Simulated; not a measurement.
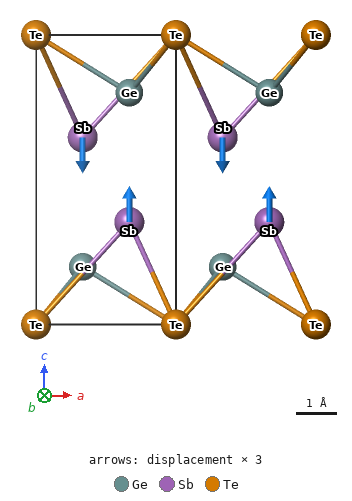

A relaxation of crystalline Ge2Sb2Te (a generated structure, set up in P-3m1) (coarse preliminary run). The starting structure is drawn; blue arrows show the displacements (the part carried along by the change of the cell is left out), 3 times their true length.

The picture is a ball-and-stick view of the cell of the calculation, repeated 2 × 1 × 1 with one cell outlined, seen along the b axis.

Computed with DFT PBE, scalar-relativistic, plane waves, PAW. (plane-wave cutoff 420 eV; k-point mesh 6 × 6 × 4; occupations gaussian; smearing width 0.1 eV; no spin polarisation; cell and atoms relaxed; force threshold 0.04 eV/Å; at most 70 steps)

**Describe the change and its energy.**

The largest moves relative to the cell, 0.31 Å, are those of Sb atoms. By element the largest moves are Sb 0.31 Å, Ge 0.01 Å. Te stays in place. Cell: a = b 4.112 → 4.092 Å (−0.5 %), c 7.369 → 9.191 Å (+24.7 %). Volume +23.5 %. Near-neighbour distances that change, for instance: Sb–Te 3.526 → 4.270 Å, Ge–Te 2.792 → 2.996 Å. Bond angles that change, for instance: Ge–Te–Ge 85.1° → 93.9°, Te–Ge–Te 94.9° → 86.1°, Ge–Te–Ge 94.9° → 86.1°. The space group stays P-3m1 (No. 164). After 7 accepted moves (10 points after the start) the energy has fallen by 2.093 eV per cell of the calculation. The largest force component goes from 1.3 to 0.011 eV/Å. The pressure goes from 20.99 to −0.09 GPa. The line search rejected the trial step at point 8 of the run, counted from 0. The SCF was repeated twice at an unchanged geometry on a basis and grid sized afresh for the cell, which shifted the energy by 70.1 meV per cell of the calculation at most. The run took 2.9 min on 1 thread of AMD EPYC (Zen 3), with other jobs on the host, peak memory 0.5 GiB.
